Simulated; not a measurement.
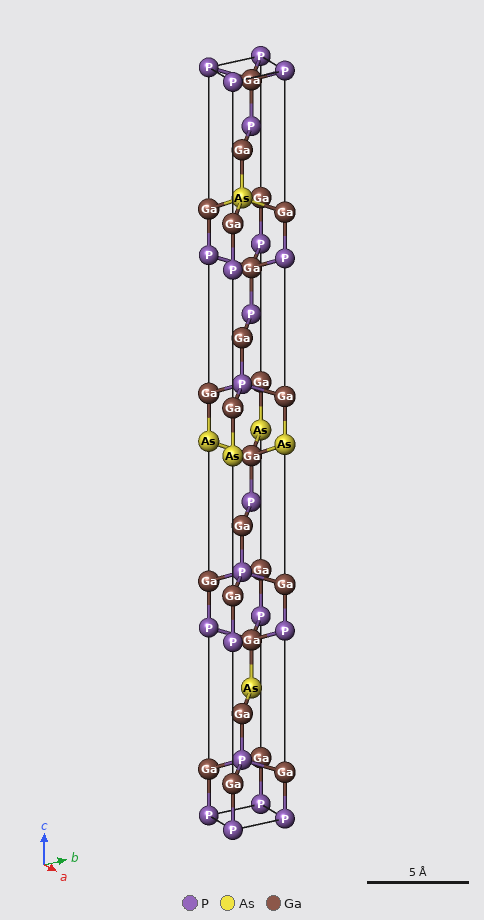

The crystal in a ball-and-stick representation, seen slightly off an axis. The parallelepiped is the conventional unit cell.

Ga$_{4}$AsP$_{3}$, space group R3m (No. 160), a = 3.89 Å, b = 3.89 Å, c = 38.15 Å, α = 90.00°, β = 90.00°, γ = 120.00°.

Setup: difference of finished runs, DFT, r2SCAN, plane waves, PAW; a plane-wave cutoff of 500 eV.

> Is the electronic structure metallic or gapped?

A semiconductor at this level, with a gap of 1.67 eV.

The cell started as a structure type filled with these elements by a generator (whether the compound takes this form wasn't checked). Earlier steps of the study, as a rule a relaxation of our own, may have changed the cell and positions, so they can lie some per cent off the listed ones. It was run through an electronic-structure code as a DFT input.
